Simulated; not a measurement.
System: CsO, space group Fm-3m (No. 225) (one of a set of cubic test structures, which need not be the stable phase).

Calculation (development build): equation of state of a cubic crystal from periodic Kohn-Sham density functional theory without spin, third-order Birch-Murnaghan fit to the free energies; pressure corrected for the finite basis. Level: PBE.

structure type rock salt; atoms in cell 2; space group number 225; lattice centring face-centred primitive; k mesh 16×16×16; occupation method Fermi–Dirac; occupation width 0.06123 eV; wave cutoff 700 eV; datasets hard PAW; density tolerance 1e−09 eV; bands 17; density cutoff ratio 4; search for lower states default.

Predict the energy above the lowest point and pressure against volume. The volume takes the values 25.04, 25.57, 26.10, 26.64, 27.17, 27.70, 28.23 Å³/atom.

A third-order Birch–Murnaghan fit gives V0 = 26.64 Å³/atom, B0 = 19 GPa and B′ = 5.8. The energy above the lowest point is 6.54 meV/atom at volume 25.04 Å³/atom and 4.97 meV/atom at 28.23 Å³/atom; the lowest computed point is at volume 26.64 Å³/atom (0.00 meV/atom), in a single well. The pressure falls from 1.405 GPa at volume 25.04 Å³/atom to −0.930 GPa at 28.23 Å³/atom, and changes sign near 26.64 Å³/atom.

```tsv
volume (Å³/atom)	energy above the lowest point (meV/atom)	pressure (GPa)
25.04	6.54	1.405
25.57	2.77	0.870
26.10	0.66	0.410
26.64	0.00	0.000
27.17	0.60	-0.350
27.70	2.30	-0.660
28.23	4.97	-0.930
```

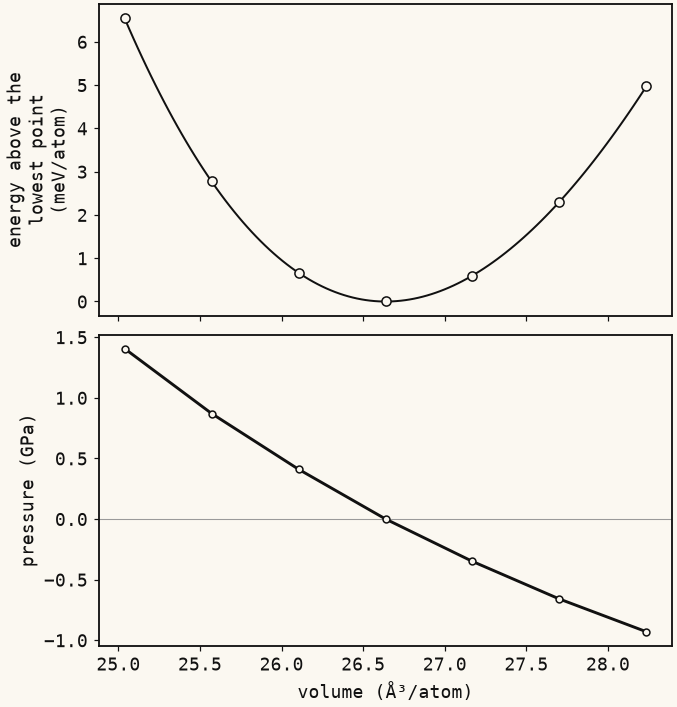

Keep in mind: cubic model structure, not the ambient form; no spin polarisation, a magnetic state may lie lower.
